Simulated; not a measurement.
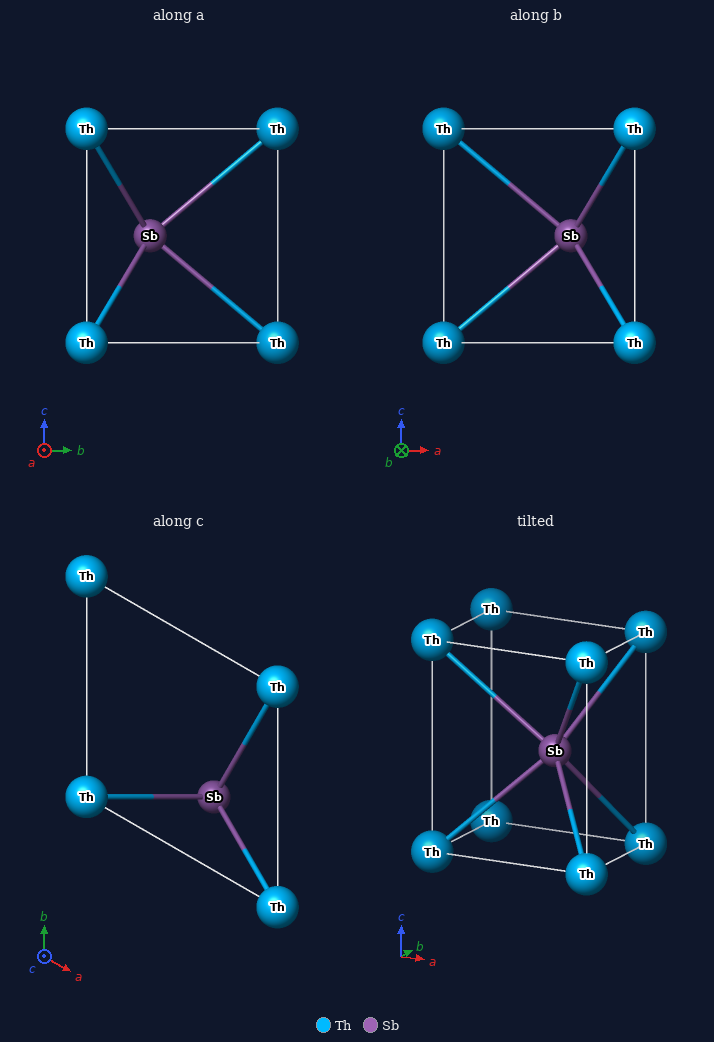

The crystal in a ball-and-stick representation, seen along the a axis, along the b axis, along the c axis and slightly off an axis. Lines trace the edges of the conventional unit cell.

Lattice parameters: a = 4.3146 Å, b = 4.3146 Å, c = 4.1857 Å, α = 90.000°, β = 90.000°, γ = 120.000°.

**Transcribe the picture into a CIF with its space group and independent sites.**

```cif
data_structure
_symmetry_space_group_name_H-M 'P -6 m 2'
_symmetry_Int_Tables_number 187
_cell_length_a 4.3146
_cell_length_b 4.3146
_cell_length_c 4.1857
_cell_angle_alpha 90.000
_cell_angle_beta 90.000
_cell_angle_gamma 120.000
_cell_volume 67.48
loop_
_atom_site_label
_atom_site_type_symbol
_atom_site_symmetry_multiplicity
_atom_site_Wyckoff_symbol
_atom_site_fract_x
_atom_site_fract_y
_atom_site_fract_z
_atom_site_occupancy
Th1 Th 1 a 0.0000 0.0000 0.0000 1
Sb1 Sb 1 f 0.6667 0.3333 0.5000 1
```

The structure comes from a structure type filled with these elements by a generator (whether the compound takes this form wasn't checked). It was relaxed with DFT PBEsol, scalar-relativistic, plane waves, PAW under a constraint or pressure on the cell, so some stress remains.

At this level of theory the cell isn't at rest (stretched, at -5 GPa), so its distances can differ from those at equilibrium, the more so the softer the solid.

Time and hardware: the PBEsol fixed-volume relaxation behind this (2 atoms in its input) took 7.4 s of wall time on 4 threads (processor not recorded). The command was `dft run input.yaml --threads 4 --pin off --max-ram 4096MiB --backend cpu --events-out ev --progress --plain --runs-dir out`. The program was a development build.
